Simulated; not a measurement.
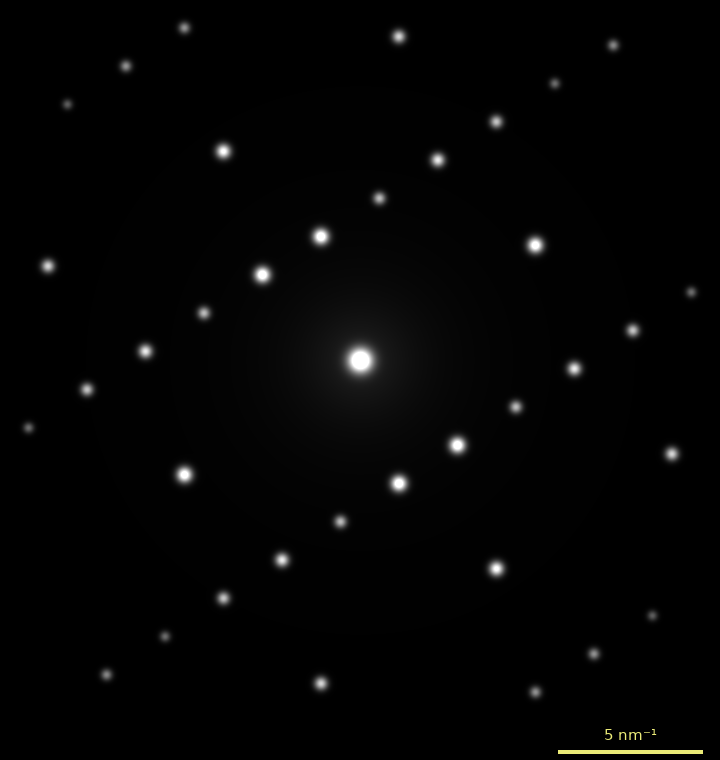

The pattern is a kinematic simulation for 100 kV electrons (no multiple scattering; isotropic B = 0.5 Å²).

Phase: W, space group P6/mmm (No. 191), a = 4.75 Å, c = 2.64 Å (hexagonal axes). Structure: the input geometry of an electronic-structure calculation (not necessarily at equilibrium); the starting structure was generated, so it need not be a known form of this composition.

### Determine the zone axis from the geometry of the pattern.

The spots form a centred rectangular net whose two shortest vectors correspond to d = 4.11 Å and 2.22 Å, 74.3° apart. They index as 0 1 0 (itself too weak to see) and 1 0 -1, so the zone axis is ±[101] (or an equivalent direction of <101>).

### Which reflections of this zone are missing, and why?

Reflections such as 0 1 0, 0 2 0, 2 -2 -2 are allowed by the space group alone, but for these atoms absent or too weak to see.

### List the strongest reflections.

Strongest reflections with d > 0.86 Å, one of each family (|F|² from tabulated Gaussian fits of the electron scattering factors, times a small damping for the curvature of the Ewald sphere):

```json
{"hkl": "1 0 -1", "d (Å)": "2.219", "I (strongest = 100)": "100"}
{"hkl": "0 3 0", "d (Å)": "1.371", "I (strongest = 100)": "87"}
{"hkl": "2 -1 -2", "d (Å)": "1.152", "I (strongest = 100)": "57"}
{"hkl": "1 2 -1", "d (Å)": "1.339", "I (strongest = 100)": "37"}
{"hkl": "2 2 -2", "d (Å)": "0.882", "I (strongest = 100)": "26"}
{"hkl": "1 3 -1", "d (Å)": "1.047", "I (strongest = 100)": "20"}
```

Timing: the calculation behind this (3 atoms in its input) took 7.2 s on 2 threads of AMD EPYC 7R43 (Zen 3). The command was `dft run input.yaml --threads 2 --pin off --max-ram 5120MiB --backend cpu --events-out ev --progress --plain --runs-dir out`. The host was shared, and the program was a development build.
